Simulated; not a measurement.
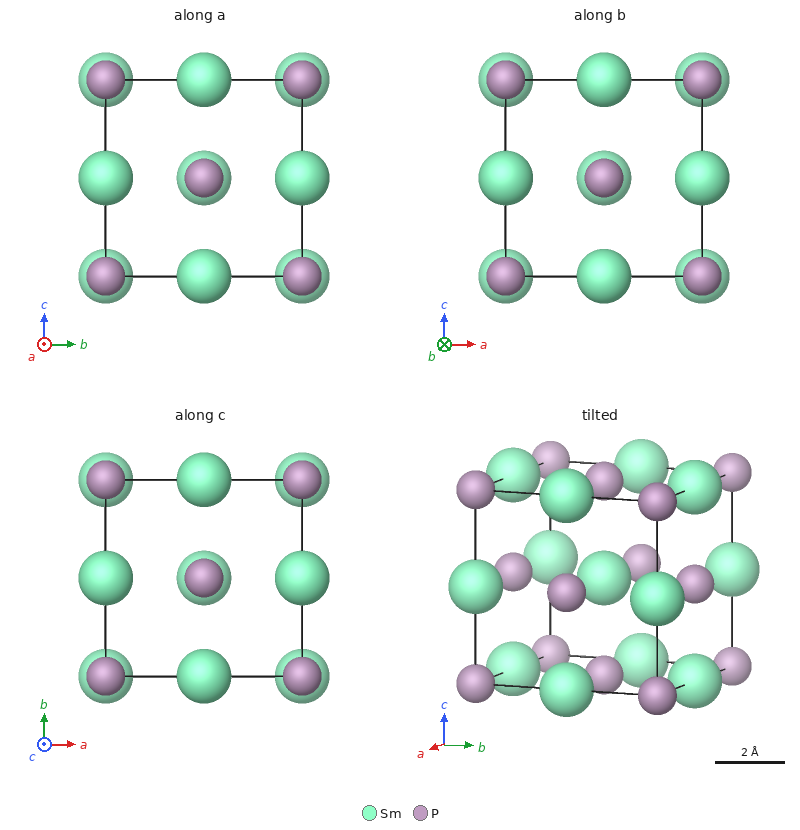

The image is a spheres-only drawing of a crystal, viewed along the a axis, along the b axis, along the c axis and slightly off an axis. The frame is the conventional unit cell; atoms at its boundary are shown with their periodic copies.

Lattice parameters: a = 5.760 Å, b = 5.760 Å, c = 5.760 Å, α = 90.00°, β = 90.00°, γ = 90.00°. Put a along x and b in the xy plane.

Q: Express the structure as a POSCAR file.

A:
```
Sm P
1.0
     5.760    0.000    0.000
     0.000    5.760    0.000
     0.000    0.000    5.760
Sm P
4 4
Direct
  0.0000 0.0000 0.5000
  0.0000 0.5000 0.0000
  0.5000 0.0000 0.0000
  0.5000 0.5000 0.5000
  0.0000 0.0000 0.0000
  0.0000 0.5000 0.5000
  0.5000 0.0000 0.5000
  0.5000 0.5000 0.0000
```

The cell started as a structure type known for this compound. Earlier steps of the study, as a rule a relaxation of our own, may have changed the cell and positions, so they can lie some per cent off the listed ones. It was run through an electronic-structure code as a DFT input.

The PBE+U single point behind this (4 atoms in its input) took 55 s of wall time on 4 threads of Arm Neoverse V2, with a peak memory of 0.88 GiB. The command was `dft run input.yaml --threads 4 --pin off --max-ram 9216MiB --backend cpu --events-out ev --progress --plain --runs-dir out`. The host was shared, and the program was a development build.
